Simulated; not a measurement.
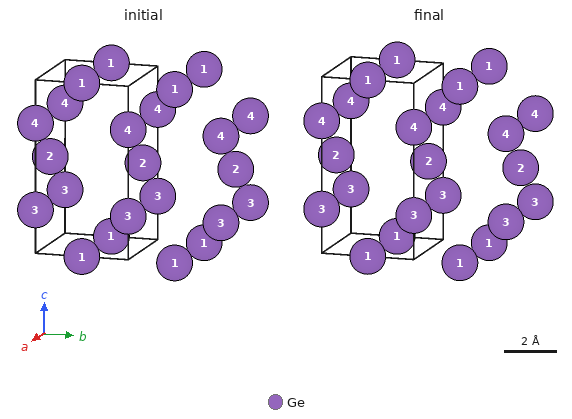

The structure of a crystal of Ge (a generated structure, set up in P4_2/mmc) before (left) and after (right) a relaxation, at one scale.

A spheres-only model of the cell of the calculation, repeated 1 × 2 × 1 with one cell outlined, seen slightly off an axis.

All numbers below come from DFT PBE, scalar-relativistic, plane waves, PAW. Settings: plane-wave cutoff 420 eV; k-point mesh 12 × 12 × 8; occupations gaussian; smearing width 0.1 eV; no spin polarisation; cell and atoms relaxed; force threshold 0.01 eV/Å; at most 80 steps.

Summarise the run.

Answer. The energy falls by 2.1 meV per atom in 2 accepted moves (3 points after the start). All forces vanish by symmetry, so only the cell relaxes. Pressure: 0.59 GPa at the start and 0.00 GPa at the end. The SCF was repeated once at an unchanged geometry on a basis and grid sized afresh for the cell, which shifted the energy by less than 0.05 meV per atom at most. No atom moves by more than 0.005 Å relative to the cell. The volume changes by +0.4 %, with a = b 3.760 → 3.736 Å (−0.6 %), c 6.864 → 6.980 Å (+1.7 %). Among the contacts that change: Ge1–Ge3 2.545 → 2.556 Å. The space group stays P4_2/mmc (No. 131).

Timing: the PBE cell relaxation behind this (4 atoms in its input) took 96 s (wall time) on one thread of Arm Neoverse V2, with a peak memory of 0.57 GiB. Command: `dft run input.yaml --threads 1 --pin off --max-ram 2560MiB --backend cpu --events-out ev --progress --plain --runs-dir out`. The host was shared, so the time is rough. The program was a development build.
